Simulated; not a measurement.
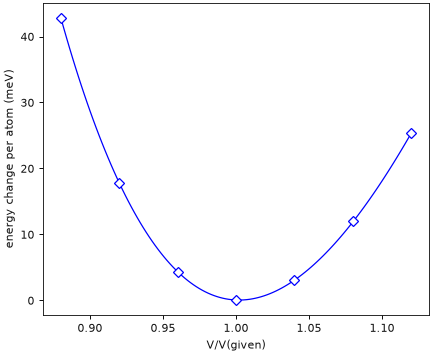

The figure shows the energy change per atom against V/V(given) for Ga, space group Fd-3m (No. 227).

Structure:
```yaml
crystal:
  lattice:
    - [0.00000, 3.02257, 3.02257]
    - [3.02257, 0.00000, 3.02257]
    - [3.02257, 3.02257, 0.00000]
  atoms:
    - { symbol: Ga, position: [0.12500, 0.12500, 0.12500] }
    - { symbol: Ga, position: [0.87500, 0.87500, 0.87500] }
```

How it was computed, with an electronic-structure code: plane-wave DFT, scalar-relativistic PAW made under PBE with cores redone for the functional, no dispersion; the given relaxed cell is scaled uniformly, energy at zero smearing counts from the unscaled cell, pressure at the given Fermi-Dirac smearing is positive in compression. Level: BLYP, no spin polarisation.

- wave cutoff: 420 eV
- smearing width: 0.1 eV
- k mesh: 10×10×10

V(given) is 27.61 Å³/atom.

This calculation gives: equilibrium volume 27.67 Å³/atom and bulk modulus 26.1 GPa.

Now the level changes from BLYP to RPBE, each curve being scaled from that level's own relaxed cell. What happens?

The equilibrium volume falls from 27.67 to 26.57 Å³/atom (−4.0 %) and the bulk modulus rises from 26.1 to 30.5 GPa (+17 %).

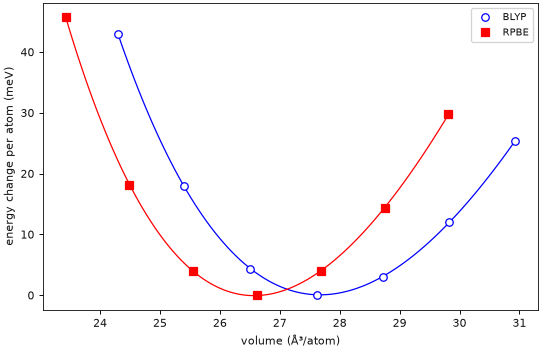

The two results together.

V0 and the bulk modulus come from third-order Birch–Murnaghan fits.

Wall times with 2 atoms in the input: RPBE equation of state (7 runs), 0.6 to 0.86 s each on 2 threads of AMD EPYC 9R45 (Zen 5); BLYP equation of state (7 runs), 1.3 to 2.8 s each on 2 threads of Arm Neoverse V1. Each time covers all that its run computed. The hosts were shared, so the times are rough. The program was a development build.
